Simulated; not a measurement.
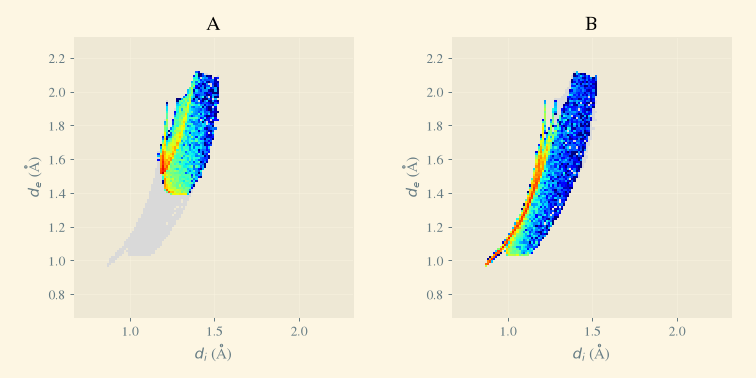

Fingerprint plots of the Hirshfeld surface computed for one C2 unit (covalently bonded non-metal atoms) in DyNiC$_{2}$ in space group Amm2, each panel colouring one kind of contact over the whole plot in grey. The kinds are C···Dy, C···Ni, in shuffled order.

The surface is where the fragment's share of the procrystal density (the sum of the densities of spherically averaged neutral Hartree-Fock atoms) equals one half. d_i and d_e are the distances from the surface to the nearest nucleus inside and outside. From Rb on the atoms have core potentials, so only their outer electrons count.

Origin of the cell: the input geometry of an electronic-structure calculation (not necessarily at equilibrium).

```yaml
crystal:
  lattice:
    - [3.72995, 0.00000, 0.00000]
    - [0.00000, 4.38161, 0.00000]
    - [0.00000, 0.00000, 5.93135]
  atoms:
    - { symbol: Dy, position: [0.00000, 0.00000, 0.00000] }
    - { symbol: Ni, position: [0.50000, 0.50000, 0.88560] }
    - { symbol: C, position: [0.50000, 0.34500, 0.20860] }
    - { symbol: C, position: [0.50000, 0.65500, 0.20860] }
    - { symbol: Dy, position: [0.00000, 0.50000, 0.50000] }
    - { symbol: Ni, position: [0.50000, 0.00000, 0.38560] }
    - { symbol: C, position: [0.50000, 0.84500, 0.70860] }
    - { symbol: C, position: [0.50000, 0.15500, 0.70860] }
```

Question: Which panel shows which contact, and what share of the surface does each take?

Answer: A: C···Dy, 43 % of the area, smallest d_i + d_e about 2.6 Å. B: C···Ni, 57 % of the area, smallest d_i + d_e about 1.8 Å.

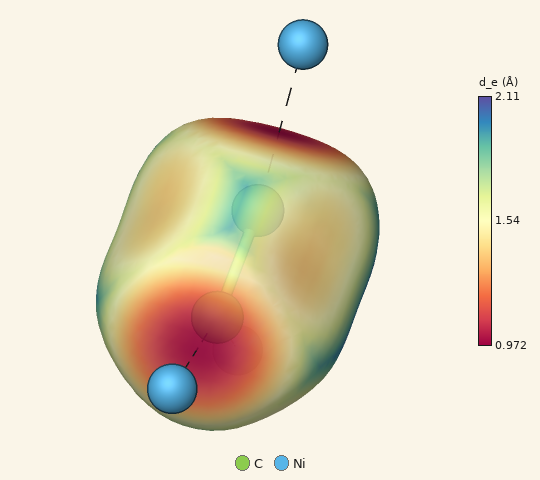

Hirshfeld surface computed for one C2 unit (covalently bonded non-metal atoms) in DyNiC$_{2}$ (Amm2), coloured by d_e. Dashed lines lead to the closest neighbours outside.

Time and hardware: the PBEsol cell relaxation behind this (4 atoms in its input) was stopped at its time limit after 5.2 min of wall time on 4 threads (processor not recorded). The program was a development build.
